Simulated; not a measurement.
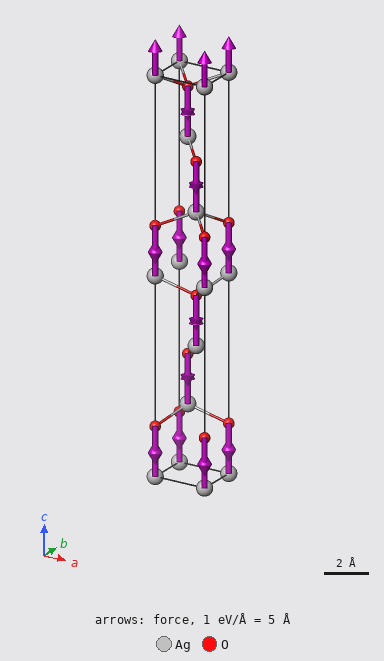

Starting geometry of a crystal of AgO (a generated structure, set up in P6_3mc) with the computed forces as purple arrows. A ball-and-stick model of the cell of the calculation, seen slightly off an axis.

Case: stacking ABCACB.

Method: DFT PBE, scalar-relativistic, plane waves, PAW. (plane-wave cutoff 420 eV; k-point mesh 15 × 15 × 3; occupations gaussian; smearing width 0.1 eV; no spin polarisation; cell and atoms relaxed; force threshold 0.01 eV/Å; at most 45 steps)

**What follows when this structure is relaxed?**

It isn't relaxed: the largest force vector, on O atoms, is 0.36 eV/Å. The atoms end up moving mostly along the starting forces (cosine between the two patterns 1.00). The largest moves relative to the cell, 0.087 Å, are those of O atoms. By element the largest moves are O 0.087 Å, Ag 0.078 Å. Cell: a = b 3.415 → 3.473 Å (+1.7 %), c 18.666 → 18.284 Å (−2.0 %). Volume +1.3 %. Among the contacts that change: Ag–O 2.333 → 2.126 Å, Ag–O 2.119 → 2.209 Å. Bond angles that change, for instance: Ag–O–Ag 111.5° → 114.8°, O–Ag–O 111.5° → 114.8°, O–Ag–O 107.3° → 104.2°. The space group stays P6_3mc (No. 186). After 8 accepted moves (11 points after the start) the energy has fallen by 30.3 meV per atom. Largest force component: 0.36 eV/Å at the start, 0.0029 eV/Å at the end. Pressure: 3.30 GPa at the start and 0.02 GPa at the end. The line search rejected the trial step at point 4 of the run, counted from 0. At 2 points the geometry stayed and the basis and grid were re-selected for the new cell (energy shift of 0.6 meV per atom at most each time).

A run of the PBE cell relaxation behind this (12 atoms in its input) needed 6.4 min of wall time on one thread of AMD EPYC 9R45 (Zen 5), with a peak memory of 0.93 GiB. Command: `dft run input.yaml --threads 1 --pin off --max-ram 2560MiB --backend cpu --events-out ev --progress --plain --runs-dir out`. The host was shared, and the program was a development build.
